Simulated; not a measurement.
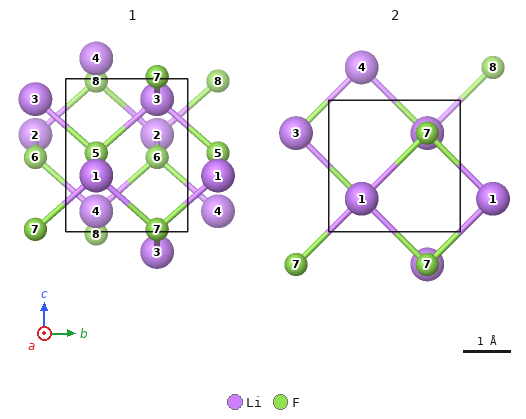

Two geometries of solid LiF (built on the GeS-62 type type), drawn at one scale. One is the start of a relaxation, the other its converged end. The picture is a ball-and-stick view of the cell of the calculation, seen along the a axis.

Method: DFT, PBEsol, plane waves, PAW. Set-up: plane-wave cutoff 420 eV; k-point mesh 4 × 8 × 6; occupations fermi dirac; smearing width 0.03 eV; no spin polarisation; cell and atoms relaxed; force threshold 0.01 eV/Å; at most 120 steps.

Question: Which of the two is the end point?

Answer: Structure 2 is the relaxed one. After 11 accepted moves (14 points after the start) the energy has fallen by 391 meV per atom. The largest force component goes from 1.2 to under 0.0001 eV/Å. Pressure: 10.34 GPa at the start and 0.00 GPa at the end. At 3 points the geometry stayed and the basis and grid were re-selected for the new cell (energy shift of 2.7 meV per atom at most each time). The largest moves relative to the cell, 0.79 Å, are those of F5, F6, F7 and F8. F5 goes roughly along −c. By element the largest moves are F 0.79 Å, Li 0.33 Å. Cell: a 7.860 → 8.016 Å (+2.0 %), b 2.627 → 2.834 Å (+7.9 %), c 3.298 → 2.834 Å (−14.1 %). Volume −5.5 %. Near-neighbour distances that change, for instance: Li1–F8 2.553 → 2.004 Å, Li1–F7 2.517 → 2.004 Å, Li1–Li2 2.555 → 2.834 Å, Li1–F7 (another image) 1.766 → 2.004 Å. New bonds form: Li1–F7 (2.52 → 2.00 Å), Li1–F8 (2.55 → 2.00 Å), Li2–F7 (2.55 → 2.00 Å), Li2–F8 (2.52 → 2.00 Å). Bond angles that change, for instance: Li2–F6–Li4 107.2° → 90.0°, F8–Li2–F8 96.1° → 90.0°, Li4–F6–Li4 96.1° → 90.0°. The space group (tolerance 0.01 Å) goes from Pnma (No. 62) to Fm-3m (No. 225).

A run of the PBEsol relaxation behind this (8 atoms in its input) took 28 s of wall time on 2 threads of AMD EPYC 7R13 (Zen 3), with a peak memory of 0.61 GiB. Command: `dft run input.yaml --threads 2 --pin off --max-ram 20275MiB --backend cpu --events-out ev --progress --plain --runs-dir out`. The host was shared with other jobs. The program was a development build.
